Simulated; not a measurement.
System: antifluorite-type Mg₂Si, space group Fm-3m (No. 225), 3 atoms in the primitive cell, relaxed with r2SCAN; unstrained, cubic a = 6.338 Å. The cell is strained biaxially in the (111) plane; the length along [111] and the atoms are relaxed again with r2SCAN. Points keep the names of the unstrained cell; those that the strain makes unlike carry their directions on the cubic axes x, y, z. Method: r2SCAN, built-in PAW set, no spin polarisation, no spin-orbit coupling, 8×8×8 k mesh, 500 eV cutoff.

At 0 % the lowest conduction levels at the points plotted lie 0.45 eV (X), 1.76 eV (L [111]), 1.76 eV (L [1−1−1]/[1−11]/[11−1]) and 2.50 eV (Γ) above the valence top at Γ.

Q: How does each level move from −0.5 % to +1 %?

A: X stays within 0.05 eV, L [111] falls by 0.29 eV, L [1−1−1]/[1−11]/[11−1] falls by 0.09 eV and Γ falls by 0.20 eV. Unstrained, the L points are equivalent. At +1 % the lowest conduction level is 1.54 eV at L [111] and 1.67 eV at L [1−1−1]/[1−11]/[11−1] above the valence top, a splitting of 0.13 eV, or 131 meV for each 1 % of strain on average. The lowest is the one at X, over the whole range, so among these points the gap stays indirect.

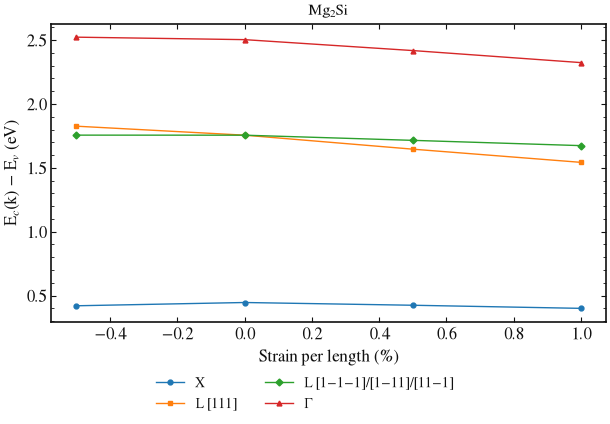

Lowest conduction level at each named k point, counted from the valence-band top at Γ.

```
strain  X (eV)  L [111] (eV)  L [1−1−1]/[1−11]/[11−1] (eV)  Γ (eV)
−0.5 %    0.42          1.83                          1.76    2.52
   0 %    0.45          1.76                          1.76    2.50
+0.5 %    0.42          1.65                          1.72    2.42
  +1 %    0.40          1.54                          1.67    2.32
```

The strain splits the threefold valence top at Γ, and levels count from its highest part. The PAW data sets were made with another functional. LDA, GGA and most meta-GGA functionals understate gaps. The cell was built by a generator and needn't be a form met in nature.

Run times: 4 timed runs behind this (r2SCAN single point; inputs of 3 atoms) took 2 to 5.6 s of wall time each, on 2 to 4 threads of AMD EPYC 7R13 (Zen 3) or Arm Neoverse V1 (where recorded). Some hosts were shared with other jobs. The program was a development build.
